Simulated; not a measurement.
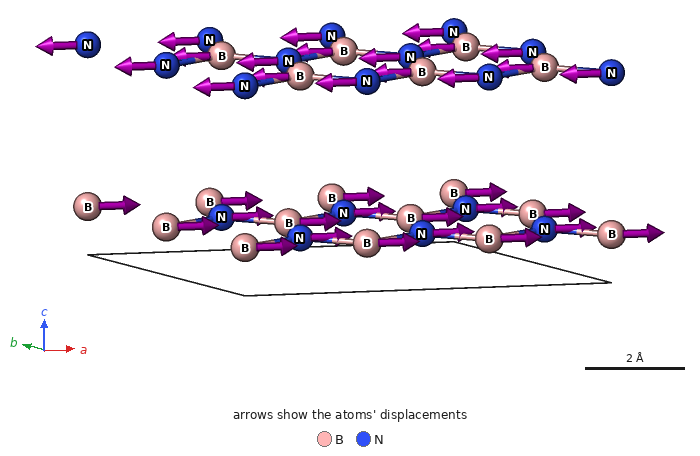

One vibrational mode of a free-standing layer of BN (a generated structure) at the zone centre. Displacements are drawn as purple arrows; their common scale and sign are arbitrary. Style: ball-and-stick. Shown: the 3 × 2 repeat of the cell, outlined in the plane, without the vacuum, from a free direction.

Level of theory: DFT PBE+D3(BJ), scalar-relativistic, plane waves, PAW.

Input
```yaml
crystal:
  lattice:
    - [2.50777232, -2.4e-07, 0.0]
    - [-1.2538859522, 2.1717946561, 0.0]
    - [0.0, 0.0, 31.39454344]
  atoms:
    - { symbol: B, position: [0.0, 0.0, 0.2332786328] }
    - { symbol: B, position: [0.6666666667, 0.3333333333, 0.3400694089] }
    - { symbol: "N", position: [0.6666666667, 0.3333333333, 0.233230112] }
    - { symbol: "N", position: [0.0, 0.0, 0.3401179297] }
  periodic: [true, true, false]
basis:
  ecutwfc: 420
kpoints:
  mp_grid: { grid: [12, 12, 1] }
hamiltonian:
  xc: pbe
  dispersion: d3bj
scf:
  occupations: { method: fixed }
output:
  eigenvalues: true
phonons:
  method: dfpt
  eigenvectors: true
  qmesh: [3, 3, 1]
  temperatures: { t_max: 1000, t_step: 100 }
  qpath:
    path:
      - [[0.0, 0.0, 0.0], [0.5, 0.0, 0.0], [0.33333333, 0.33333333, 0.0], [0.0, 0.0, 0.0], [0.0, 0.0, 0.5], [0.5, 0.0, 0.5], [0.33333333, 0.33333333, 0.5], [0.0, 0.0, 0.5]]
      - [[0.5, 0.0, 0.5], [0.5, 0.0, 0.0]]
      - [[0.33333333, 0.33333333, 0.5], [0.33333333, 0.33333333, 0.0]]
    npoints: 8
```

Run as
```bash
dft run input.yaml --threads 1 --pin off --max-ram 2560MiB --backend cpu --events-out ev --progress --plain --runs-dir out
```

Frequencies are those without the non-analytic (LO–TO) term.

**What mode is this, and where does it lie in the spectrum?**

This is the E_g mode (doubly degenerate; one member of the set is drawn) at 3.7 meV, the lowest optical level, Raman-active by symmetry. All motion is along a of the drawn cell; whole layers move rigidly against one another; the kinetic energy is shared as N 56 %, B 44 %.

Time and hardware: the PBE+D3(BJ) phonon run behind this took 6 min of wall time on one thread of Intel Xeon at 2.7 GHz, with a peak memory of 0.77 GiB. The host was shared with other jobs. The program was a development build.
